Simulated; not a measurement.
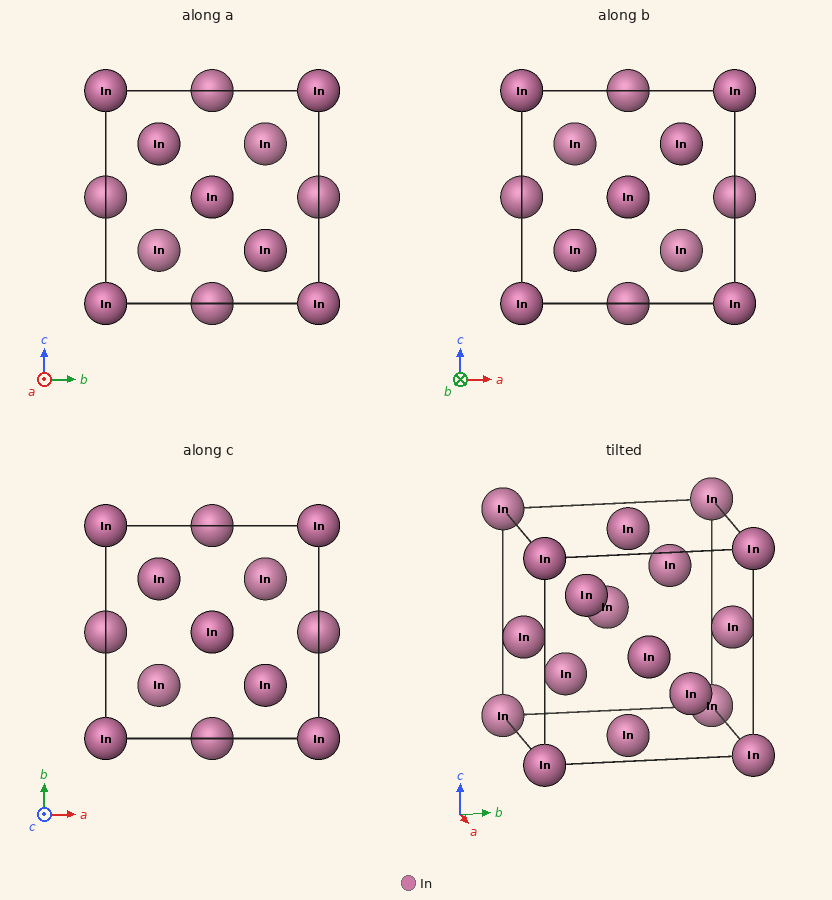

Shown here is a spheres-only view of the crystal, taken along the a axis, along the b axis, along the c axis and slightly off an axis. The conventional unit cell is drawn as a box.

Lattice parameters: a = 6.523 Å, b = 6.523 Å, c = 6.523 Å, α = 90.00°, β = 90.00°, γ = 90.00°. Put a along x and b in the xy plane.

Turn the picture into a POSCAR file.

Answer.
```
In
1.0
     6.523    0.000    0.000
     0.000    6.523    0.000
     0.000    0.000    6.523
In
8
Direct
  0.7500 0.7500 0.2500
  0.0000 0.5000 0.5000
  0.7500 0.2500 0.7500
  0.0000 0.0000 0.0000
  0.2500 0.7500 0.7500
  0.5000 0.5000 0.0000
  0.2500 0.2500 0.2500
  0.5000 0.0000 0.5000
```

The structure comes from a structure type filled with this element by a generator (whether the element takes this form wasn't checked). Earlier steps of the study may have refined or changed the cell and positions. It was run through an electronic-structure code as a DFT input.

Time and hardware: the r2SCAN equation of state behind this (2 atoms in its input) needed 13 s of wall time on one thread of Intel Xeon Platinum 8259CL (Skylake/Cascade Lake). The host was shared, so the time is rough. The program was a development build.
